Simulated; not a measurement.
# Geometry relaxation, with input and output: GaN (part 2 of 2)

Continued. System: GaN (F-43m, 2 atoms in the cell). Method: DFT, PBE, PAW with the program's default frozen-core files, scalar-relativistic, no spin polarisation; cutoff 420 eV, 13×13×13 k-mesh, Fermi–Dirac smearing of 0.02 eV. The structure was built on a prototype by a generator; it need not be a known phase. It belongs to a series of runs on one base structure; here: bulk cell relaxed.

**The program's output, continued**
```
relax step   8: F+E_penalty+E_count = -4167.90766202 eV  Δ(F+E_penalty+E_count) = +2.692e-5 eV  max|allowed force component| = 6.014e-17 eV/Å  Δτ_max = 0.0000 Å  P = +0.001 GPa  Ω = 23.526 Å³  energy of the carried Pulay correction = -4.389e-4 eV  (6 SCF iters, accepted)
iter 1 solved again at ethr=1.77e-8 eV; its pass at ethr=3.10e-3 eV (dr2=3.18e-6 eV) is discarded
SCF iter   1: F=—  HF=-4167.908000 eV  |F-HF|=—  |Δ(HF+E_count)|=         —  Δρ=2.72e-5  dr2=2.86e-8  ethr=1.77e-8  ⟨swp⟩=3.2  Hψ=9046  notcnv=0
preconditioner: auto → none  [insulator: Δε(μ)=1.541 eV  Ē_g=18.547 eV  σ=0.020 eV  W_gap=1.00  n_scr=8 (ndim 8)  ℏωp=32.5 eV  f_vac=0.002  D(μ)=0.00/eV (n_scr^D=0)  ε∞_Penn≈4.1]
SCF iter   2: F=—  HF=-4167.908006 eV  |F-HF|=—  |Δ(HF+E_count)|=   5.60e-6  Δρ=1.39e-5  dr2=7.72e-9  ethr=1.59e-10  ⟨swp⟩=2.0  Hψ=1801  notcnv=0
SCF iter   3: F=—  HF=-4167.908006 eV  |F-HF|=—  |Δ(HF+E_count)|=   2.04e-8  Δρ=2.75e-6  dr2=5.24e-10  ethr=4.29e-11  ⟨swp⟩=2.0  Hψ=1848  notcnv=0
SCF iter   4: F=—  HF=-4167.908006 eV  |F-HF|=—  |Δ(HF+E_count)|=  3.55e-11  Δρ=7.62e-7  dr2=3.95e-11  ethr=2.91e-12  ⟨swp⟩=2.0  Hψ=1848  notcnv=0
iter 5 did not close the SCF: its close was put off for the readings that it lacked (scf_convergence_deferred on its scf_iter line)
SCF iter   5: F=-4167.908006 eV  HF=-4167.908006 eV  |F-HF|=9.09e-13  |Δ(HF+E_count)|=  4.82e-11  Δρ=8.83e-8  dr2=4.49e-13  ethr=1.00e-12  ⟨swp⟩=1.0  Hψ=1092  notcnv=0
SCF iter   6: F=-4167.908006 eV  HF=-4167.908006 eV  |F-HF|=1.82e-12  |Δ(HF+E_count)|=    0.00e0  Δρ=6.54e-9  dr2=5.82e-15  ethr=1.00e-12  ⟨swp⟩=3.0  Hψ=4032  notcnv=0
SCF 9 converged in 6 iterations: F = -4167.908006 eV  dr2 = 5.82e-15
relax step   9: F+E_penalty+E_count = -4167.90800592 eV  Δ(F+E_penalty+E_count) = -3.439e-4 eV  max|allowed force component| = 4.395e-17 eV/Å  Δτ_max = 0.0000 Å  P = +0.007 GPa  Ω = 23.526 Å³  stress off target by 6.92e-3 GPa  SCF on the basis re-selected at this cell (its energy is not comparable with the rows above)  (6 SCF iters)
```

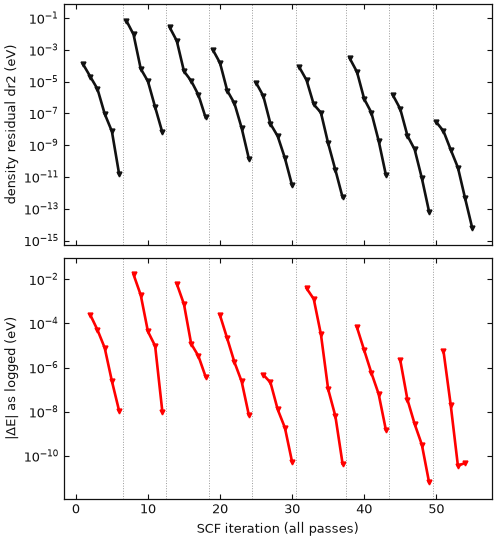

Fig. 1: Convergence of the self-consistent field: density residual dr2 and size of the energy change against the SCF iteration. The dotted lines part the SCF passes of the relaxation: geometry steps, rejected trials and re-solves on a re-selected basis. The 9 passes take 6 to 7 iterations each, 55 in all.

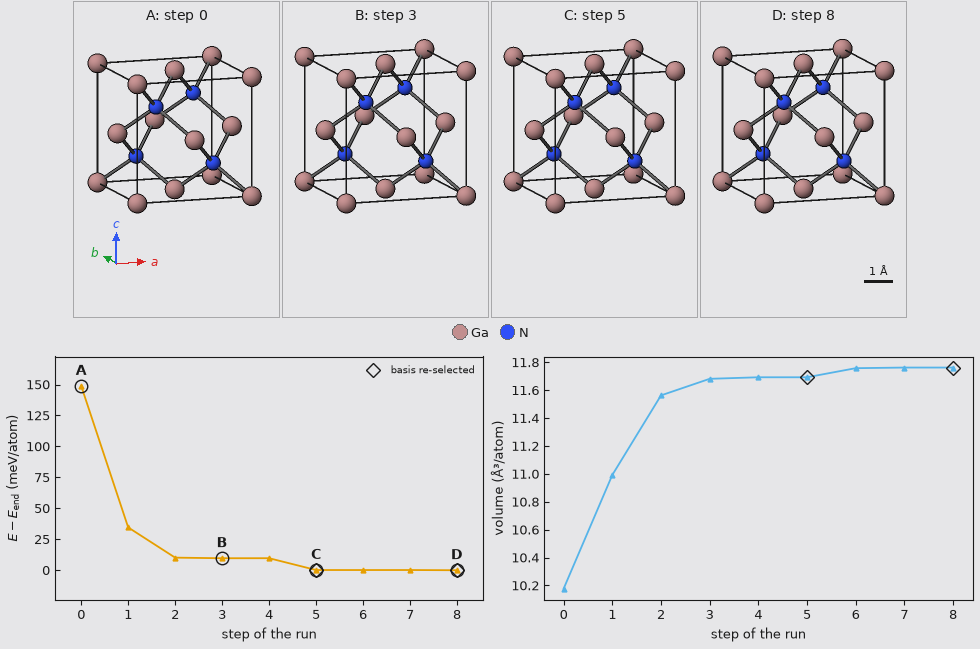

Fig. 2: Frames of the relaxation (ball-and-stick view of the cell 4 times as large as that of the calculation, set on its symmetry axes, seen slightly off an axis) above the curves, on which the letters mark them (the first geometry is step 0 here and step 1 in the log).

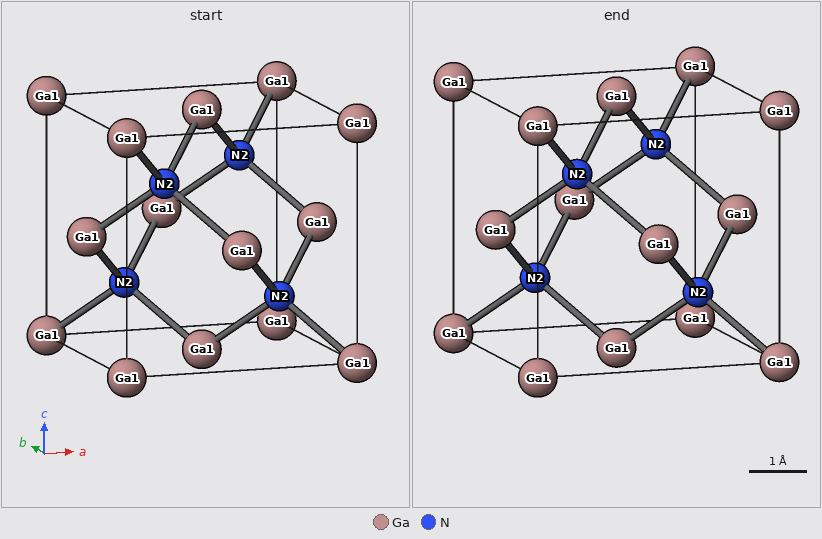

Fig. 3: Before (left) and after (right) the relaxation, at one scale (ball-and-stick view of the cell 4 times as large as that of the calculation, set on its symmetry axes, seen slightly off an axis). After 6 geometry steps the energy has fallen by 149 meV per atom. All forces vanish by symmetry, so only the cell relaxes. The pressure goes from 34.22 to 0.01 GPa. No atom moves by more than 0.005 Å relative to the cell. The volume changes by +15.6 %, with a = b = c 4.334 → 4.548 Å (+4.9 %). Among the contacts that change: Ga1–N2 1.877 → 1.970 Å. The space group stays F-43m (No. 216). The energy change given includes the shifts at the re-selections in mid-walk, which come without any move. A last SCF at the same geometry on a re-selected plane-wave basis shifts the energy by −0.2 meV per atom. (Atoms are counted from 1 in the order of the input.)

```
basis re-selected at this cell: Δ(F+E_penalty+E_count) = -3.439e-4 eV, ΔP = +0.006 GPa vs the last step (what re-selecting the basis moved, of the pressure what is left beyond the Pulay correction that the steps carried, after the strain that the cell walked since its last selection, with what the two solves' SCF thresholds leave and, on support functions, any second-order correction that the steps lacked; it is no measure of the basis error at this ecutwfc). This SCF's stress stands 6.92e-3 GPa from its target on what of the cell is left free (relax.cell.stress_tol is 5.00e-2 GPa) and its largest allowed force component is 4.39e-17 eV/Å (relax.f_tol is 5.00e-3 eV/Å): within both
SCF converged after 6 iterations
Free energy (F): -4167.908006 eV
Harris-Foulkes:  -4167.908006 eV  (|F-HF|=1.82e-12)
Internal energy: -4167.908006 eV  (E = F + TS)
E sigma→0 (E₀):  -4167.908006 eV
Fermi energy:    10.022537 eV
--- Per-component energies (eV) ---
  E_band       = -12.266102
  E_kinetic    = 246.000261
  E_local      = -1971.447790  (includes V_loc(G=0)·N_el)
  E_nonlocal   = 474.230851
  E_hartree    = 904.989549
  E_xc         = -128.406611
  E_vxc        = -133.612437  (∫ρ·V_xc dr)
  E_paw        = -2120.317775  (= ΣΔE_a)
  E_vpaw       = -437.416114  (= ΣTr[D̂ρ^β])
  E_aug_tail   = 0.000031  (compensation charges beyond the density's cutoff)
  E_ewald      = -1572.956522
  E_smearing   = -0.000000  (= −TS)
  E_closure    = -0.000000  (closes the sum)
  Σ components = -4167.908006   (vs F -4167.908006, Δ=0.00e0)
--- Forces (eV/Å), atoms counted from 1 ---
  atom   1  Ga     0.00000000    -0.00000000    -0.00000000
  atom   2  N     -0.00000000    -0.00000000     0.00000000
  max |Σ_I F_I| component: 3.24e-17 eV/Å
--- Stress (GPa, compression-positive) ---
        0.006918      -0.000000       0.000000
       -0.000000       0.006918      -0.000000
       -0.000000       0.000000       0.006918
  P = ⅓ Tr σ = 0.0069 GPa (0.069 kbar)
--- Band table (eV; the first three rows and the last of 84) ---
  k-point 0: bands = ["-6.4634", "-4.2273", "-4.2273", "-4.2273", "-3.9368", "-3.9368", "9.2380", "9.2380", "9.2380", "10.7789", "19.3767", "19.3767", "19.3767"]
  k-point 1: bands = ["-6.4018", "-4.2198", "-4.2198", "-4.2035", "-3.9376", "-3.9376", "8.4914", "9.1758", "9.1758", "11.3887", "19.0592", "19.4746", "19.4746"]
  k-point 2: bands = ["-6.2358", "-4.2002", "-4.2002", "-4.1152", "-3.9382", "-3.9382", "7.1942", "9.0102", "9.0102", "12.2733", "18.4351", "19.6876", "19.6876"]
  k-point 83: bands = ["-5.5248", "-4.0928", "-4.0661", "-3.9348", "-3.9217", "-2.0173", "3.6244", "5.4914", "6.0592", "15.3763", "17.2471", "19.1651", "20.4955"]
--- Relaxed structure (7 steps of the walk, 7 accepted, 2 SCFs on fresh bases) ---
  F+E_penalty+E_count = -4167.90800592 eV   max|allowed force component| = 4.395e-17 eV/Å   (the final SCF, on the basis selected at the relaxed cell)
  cell:  # Å, volume = 23.5256 Å³
    - [-6.530804385681222e-34, 2.2742431744233356, 2.2742431744233356]
    - [2.2742431744233356, 2.8071725551600702e-33, 2.2742431744233356]
    - [2.2742431744233356, 2.2742431744233356, 5.0236593894696516e-33]
  atoms:
    - { symbol: Ga, position: [-7.077327379380776e-34, 6.188611318660627e-34, 6.994010248688262e-34] }
    - { symbol: N, position: [0.25, 0.25, 0.25] }
```

**File rho_z.tsv**
```
# z_ang	rho[e/angstrom^3]
# format = dft-planar-average/11
# lattice	-0.000000000	2.274243174	2.274243174
# lattice	2.274243174	0.000000000	2.274243174
# lattice	2.274243174	2.274243174	0.000000000
# sites	2
# site	31	0.000000000	-0.000000000	-0.000000000
# site	7	1.137121587	1.137121587	1.137121587
0.000000	2.136351e0
0.134011	2.002814e0
0.268022	1.612580e0
0.402033	1.225562e0
0.536044	9.760342e-1
0.670055	8.433814e-1
0.804066	7.620091e-1
0.938077	6.888634e-1
1.072089	6.068156e-1
1.206100	5.132177e-1
1.340111	4.157785e-1
1.474122	3.283652e-1
1.608133	2.599533e-1
1.742144	2.110231e-1
1.876155	1.795488e-1
2.010166	1.636361e-1
2.144177	1.628618e-1
2.278188	1.799346e-1
2.412199	2.224273e-1
2.546210	3.123383e-1
2.680221	4.975795e-1
2.814232	8.410183e-1
2.948243	1.349549e0
3.082254	1.871333e0
```

**File v_z.tsv**
```
# z_ang	v_es[eV]	v_tot[eV]
# format = dft-planar-average/11
# xc	pbe
# density_cutoff_ev	1680
# datasets	Ga=:simpson_from_first_knot:soft	N=:simpson_from_first_knot:soft
# lattice	-0.000000000	2.274243174	2.274243174
# lattice	2.274243174	0.000000000	2.274243174
# lattice	2.274243174	2.274243174	0.000000000
# sites	2
# site	31	0.000000000	-0.000000000	-0.000000000
# site	7	1.137121587	1.137121587	1.137121587
0.000000	2.614120e0	-1.013961e1
0.134011	1.640987e0	-1.154319e1
0.268022	5.168220e-1	-1.293436e1
0.402033	-4.974306e-1	-1.402972e1
0.536044	-1.117141e0	-1.453953e1
0.670055	-1.092013e0	-1.422599e1
0.804066	-2.749511e-1	-1.299822e1
0.938077	1.309976e0	-1.092003e1
1.072089	3.442150e0	-8.217581e0
1.206100	5.755548e0	-5.273098e0
1.340111	7.926916e0	-2.431252e0
1.474122	9.747867e0	6.670425e-2
1.608133	1.099996e1	1.949959e0
1.742144	1.151899e1	2.996013e0
1.876155	1.140833e1	3.226772e0
2.010166	1.087491e1	2.819012e0
2.144177	9.917663e0	1.852967e0
2.278188	8.641551e0	4.343366e-1
2.412199	7.298616e0	-1.324424e0
2.546210	6.091566e0	-3.225317e0
2.680221	5.108450e0	-5.004756e0
2.814232	4.342626e0	-6.543860e0
2.948243	3.763729e0	-7.830910e0
3.082254	3.279669e0	-8.936215e0
```

**Trajectory as extended XYZ (Å, eV, eV/Å), 9 frames, from step=1 to step=9**
```
2
Lattice="0.0000 2.1671 2.1671 2.1671 0.0000 2.1671 2.1671 2.1671 0.0000" Properties=species:S:1:pos:R:3:forces:R:3 step=1 energy=-4167.61038 pressure_GPa=34.22
Ga    0.0000    0.0000    0.0000    0.0000   0.0000   0.0000
N     1.0835    1.0835    1.0835    0.0000   0.0000   0.0000
2
Lattice="0.0000 2.2235 2.2235 2.2235 0.0000 2.2235 2.2235 2.2235 0.0000" Properties=species:S:1:pos:R:3:forces:R:3 step=2 energy=-4167.83883 pressure_GPa=13.05
Ga    0.0000    0.0000    0.0000    0.0000   0.0000   0.0000
N     1.1117    1.1117    1.1117    0.0000   0.0000   0.0000
2
Lattice="0.0000 2.2613 2.2613 2.2613 0.0000 2.2613 2.2613 2.2613 0.0000" Properties=species:S:1:pos:R:3:forces:R:3 step=3 energy=-4167.88765 pressure_GPa=2.14
Ga    0.0000    0.0000    0.0000    0.0000   0.0000   0.0000
N     1.1306    1.1306    1.1306    0.0000   0.0000   0.0000
2
Lattice="0.0000 2.2690 2.2690 2.2690 0.0000 2.2690 2.2690 2.2690 0.0000" Properties=species:S:1:pos:R:3:forces:R:3 step=4 energy=-4167.88862 pressure_GPa=0.18
Ga    0.0000    0.0000    0.0000    0.0000   0.0000   0.0000
N     1.1345    1.1345    1.1345    0.0000   0.0000   0.0000
2
Lattice="0.0000 2.2697 2.2697 2.2697 0.0000 2.2697 2.2697 2.2697 0.0000" Properties=species:S:1:pos:R:3:forces:R:3 step=5 energy=-4167.88857 pressure_GPa=0.00
Ga    0.0000    0.0000    0.0000    0.0000   0.0000   0.0000
N     1.1349    1.1349    1.1349    0.0000   0.0000   0.0000
2
Lattice="0.0000 2.2697 2.2697 2.2697 0.0000 2.2697 2.2697 2.2697 0.0000" Properties=species:S:1:pos:R:3:forces:R:3 step=6 energy=-4167.90765 pressure_GPa=1.04
Ga    0.0000    0.0000    0.0000    0.0000   0.0000   0.0000
N     1.1349    1.1349    1.1349    0.0000   0.0000   0.0000
2
Lattice="0.0000 2.2740 2.2740 2.2740 0.0000 2.2740 2.2740 2.2740 0.0000" Properties=species:S:1:pos:R:3:forces:R:3 step=7 energy=-4167.90769 pressure_GPa=0.07
Ga    0.0000    0.0000    0.0000    0.0000   0.0000   0.0000
N     1.1370    1.1370    1.1370    0.0000   0.0000   0.0000
2
Lattice="0.0000 2.2742 2.2742 2.2742 0.0000 2.2742 2.2742 2.2742 0.0000" Properties=species:S:1:pos:R:3:forces:R:3 step=8 energy=-4167.90766 pressure_GPa=0.00
Ga    0.0000    0.0000    0.0000    0.0000   0.0000   0.0000
N     1.1371    1.1371    1.1371    0.0000   0.0000   0.0000
2
Lattice="0.0000 2.2742 2.2742 2.2742 0.0000 2.2742 2.2742 2.2742 0.0000" Properties=species:S:1:pos:R:3:forces:R:3 step=9 energy=-4167.90801 pressure_GPa=0.01
Ga    0.0000    0.0000    0.0000    0.0000   0.0000   0.0000
N     1.1371    1.1371    1.1371    0.0000   0.0000   0.0000
```

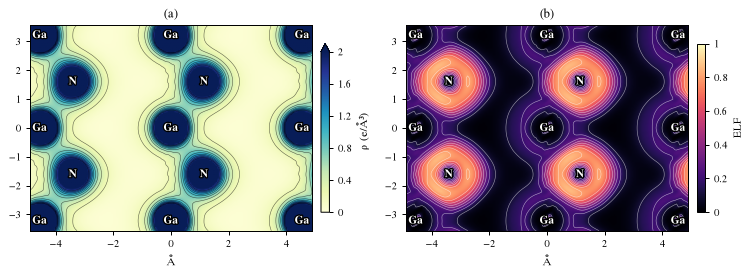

Fig. 4: (a) valence pseudo-density; (b) electron localisation function on the (110) plane of the conventional cell. Ga–N (1.97 Å): the density is about 0.71 e/Å³ at the midpoint; the ELF is about 0.45 at the midpoint. Away from the nuclei the density in this plane falls to 0.03 e/Å³ at its lowest. The fields are those of the smooth PAW valence density.

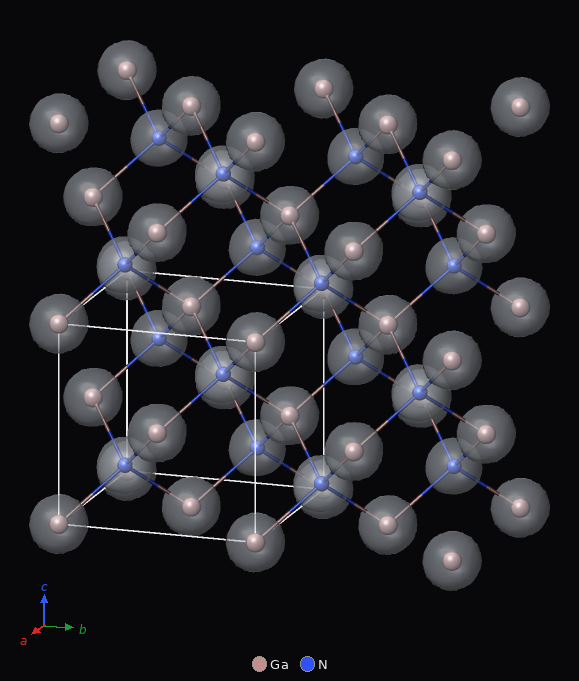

Fig. 5: Isosurface of the valence pseudo-density at 1.5 e/Å³ (grey), seen slightly off an axis. Sticks mark near contacts. The outline is the cell set on symmetry axes. At this value the density breaks into separate islands; it holds about 60 % of the electrons treated as valence (semicore included). It is pinched off along the Ga–N (1.97 Å) contacts. On the grid the lowest density along these lines, outside the cores, is 0.7 e/Å³ (Ga–N, 1.97 Å).

The run was set up as follows.

**Input file**
```yaml
crystal:
  lattice:
    - [0.0, 2.1670925389, 2.1670925389]
    - [2.1670925389, 0.0, 2.1670925389]
    - [2.1670925389, 2.1670925389, 0.0]
  atoms:
    - { symbol: Ga, position: [0.0, 0.0, 0.0] }
    - { symbol: "N", position: [0.25, 0.25, 0.25] }
kpoints:
  mp_grid: { grid: [13, 13, 13] }
scf:
  occupations: { method: fermi_dirac, width: 0.02 }
hamiltonian:
  xc: pbe
  pseudopotentials: { kind: paw }
output:
  forces: true
  stress: true
  write_density: true
  write_potential: true
  elf: true
  volumetric_format: npy
relax:
  f_tol: 0.005
  max_steps: 40
  cell: {}
```

Launched with:
```bash
dft run input.yaml --threads 1 --pin off --max-ram 3584MiB --backend cpu --events-out ev --progress --plain --runs-dir out
```

**Results in brief**

| quantity | value |
| --- | --- |
| outcome | converged |
| space group (tolerance 0.01 Å) | F-43m (216) |
| electrons treated | 18 |
| free energy | −4167.9080 eV |
| Fermi energy | 10.023 eV |
| gap on the k-point mesh | 1.54 eV |
| pressure | 0.01 GPa |
| final volume | 23.53 Å³ |
| largest force (length of the vector) at the end | under 0.001 eV/Å |
| final cell | a = 3.216 Å, b = 3.216 Å, c = 3.216 Å, α = 60.00°, β = 60.00°, γ = 60.00° |
| hardware | 1 thread of Intel Xeon @ 2.50GHz (Skylake/Cascade Lake), 32 GiB of memory available, shared host |
| wall time | 41 s |
| peak memory | 0.39 GiB |
